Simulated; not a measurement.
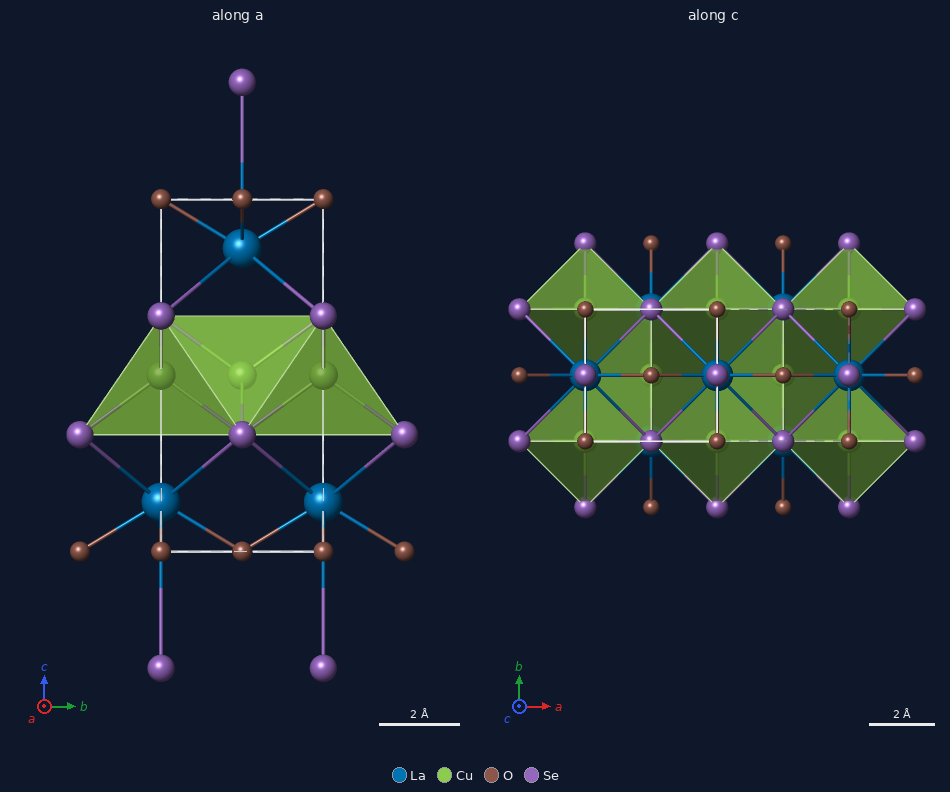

The crystal in a polyhedral representation, seen along the a axis and along the c axis. Shown are 2×1×1 repeats of the conventional unit cell, one of them outlined in solid lines. Some neighbours outside the box are added.

LaCuSeO, space group P4/nmm (No. 129), a = 4.08 Å, b = 4.08 Å, c = 8.85 Å, α = 90.00°, β = 90.00°, γ = 90.00°.

Computational set-up: DFT PBE, scalar-relativistic, plane waves, PAW, a 420 eV plane-wave basis, k-points about 0.39 Å⁻¹ apart, Gaussian smearing of 0.02 eV, no spin polarisation.

### Is it conducting or gapped at this level?

A semiconductor at this level, with a gap of 2.36 eV on the k-mesh (the true edges may lie between mesh points, so the gap can be somewhat smaller).

### Would the cell expand or shrink if it could?

The computed pressure is 0.0 GPa, close to zero.

It goes back to a structure type filled with these elements by a generator (whether the compound takes this form wasn't checked). Earlier steps of the study, as a rule a relaxation of our own, may have changed the cell and positions, so they can lie some per cent off the listed ones. It was run through an electronic-structure code as a DFT input.

Timing: the PBE single point behind this (32 atoms in its input) needed 2.1 s of wall time on 8 threads of Intel Xeon 6975P-C (Granite Rapids), with a peak memory of 1.2 GiB. Launch command: `dft run input.yaml --threads 8 --pin off --max-ram 14336MiB --backend cpu --events-out ev --progress --plain --runs-dir out`. The host was shared, and the program was a development build.
